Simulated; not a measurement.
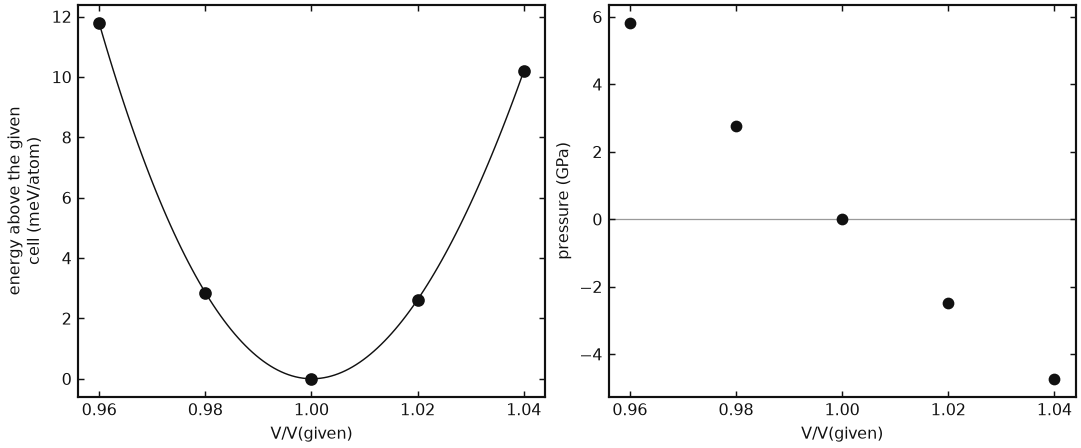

Computed with an electronic-structure code: plane-wave density functional theory, PAW datasets, Gaussian smearing 0.05 eV: equation of state, the given cell scaled in volume with shape and atoms relaxed at each volume (as far as symmetry leaves them free); third-order Birch-Murnaghan fit. Level: PBEsol, no spin polarisation.

PAW set soft_2; wave cutoff 420 eV; k mesh 10×10×10.

Cell as given: a = 3.224 Å, b = 3.224 Å, c = 3.224 Å, α = 90.00°, β = 90.00°, γ = 90.00°; 2 atoms.

Figure. Energy above the given cell and pressure against V/V(given) for ZrCu, space group Pm-3m (No. 221) (cell built by us, not taken from a database).

V(given) is 16.76 Å³/atom.

A third-order Birch–Murnaghan fit gives V0 = 16.76 Å³/atom, B0 = 131 GPa and B′ = 4.1. The energy above the given cell is 11.78 meV/atom at V/V(given) 0.96 and 10.19 meV/atom at 1.04; the lowest computed point is at V/V(given) 1.00 (0.00 meV/atom). The pressure falls from 5.8 GPa at V/V(given) 0.96 to −4.7 GPa at 1.04, and changes sign near 1.00. The solid is metallic at every point.

One of the inputs:
```
crystal:
  lattice:
    - [3.2244412562, 0.0, 0.0]
    - [0.0, 3.2244412562, 0.0]
    - [0.0, 0.0, 3.2244412562]
  atoms:
    - { symbol: Zr, position: [0.0, 0.0, 0.0] }
    - { symbol: Cu, position: [0.5, 0.5, 0.5] }
basis:
  ecutwfc: 420
  ecutrho_ratio: 4
kpoints:
  mp_grid: { grid: [10, 10, 10] }
  band_path:
    path:
      - [[0.0, 0.0, 0.0], [0.0, 0.5, 0.0], [0.5, 0.5, 0.0], [0.0, 0.0, 0.0], [0.5, 0.5, 0.5], [0.0, 0.5, 0.0]]
      - [[0.5, 0.5, 0.5], [0.5, 0.5, 0.0]]
    npoints: 14
hamiltonian:
  xc: pbesol
scf:
  occupations: { method: gaussian, width: 0.05 }
  n_extra_bands: 13
output:
  forces: true
  stress: true
  eigenvalues: true
  populations: true
  dos: { projected: true, de: 0.02, nscf_kmesh: { grid: [15, 15, 15] } }
  bader: false
```

Run times: 5 of the runs behind this (PBEsol single point; inputs of 2 atoms) took 1 to 3.9 s of wall time each (median 1.1 s), on 4 threads (processor not recorded). The program was a development build.
